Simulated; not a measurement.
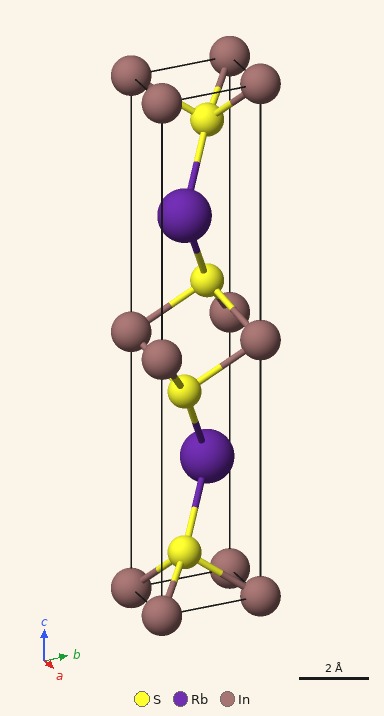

The image is a ball-and-stick drawing of a crystal, viewed slightly off an axis. The conventional unit cell is drawn as a box. Cell: a = 3.92 Å, b = 3.92 Å, c = 15.22 Å, α = 90.00°, β = 90.00°, γ = 120.00°.

Origin of the cell: a generated cell, made by putting these elements into a known structure type (the compound may or may not exist in this form). This is the structure after a relaxation with the program, DFT, PAW plane waves, r2SCAN.

What is this?

The stoichiometry is RbInS2. It belongs to space group P6_3/mmc (No. 194) and has a primitive hexagonal lattice. The cell has 8 atoms, namely 2 Rb, 2 In, 4 S. The S atoms are each bonded to three Rb and three In in a distorted octahedral arrangement (about 3.3 Å to Rb, 2.7 Å to In). Rb is coordinated by six S in a distorted trigonal prismatic arrangement at about 3.3 Å. Each In atom has six S in an octahedral arrangement at about 2.7 Å around it. With all bonds counted the structure is a three-dimensional framework. Leaving out the bonds to Rb, what remains is InS2 layers parallel to (001).

Run with DFT, PAW plane waves, r2SCAN and these settings: plane-wave cutoff 500 eV, the zone sampled with 7×7×2 points, Gaussian smearing of 0.022 eV, no spin polarisation.

How large a gap does the method give, if there is one?

A semiconductor at this level, with a gap of 2.41 eV on the k-mesh.

What are the atomic charges by Bader's partition?

Rb +0.80 e; In +1.45 e; S -1.13 e.

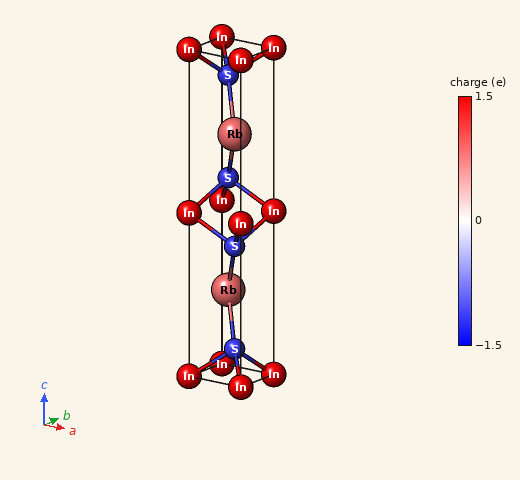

The atoms coloured by those charges. The run's cell of 8 atoms is drawn.

Does this geometry sit at a stationary point of the energy?

Yes. All forces vanish to within 0.01 eV/Å. The pressure is 0.0 GPa, close to zero.

Run time: the run behind this (8 atoms in its input) took 54 s on 2 threads of Intel Xeon 6975P-C (Granite Rapids). Command: `dft run input.yaml --threads 2 --pin off --max-ram 3584MiB --backend cpu --events-out ev --progress --plain --runs-dir out`. The host was shared with other jobs. The program was a development build.
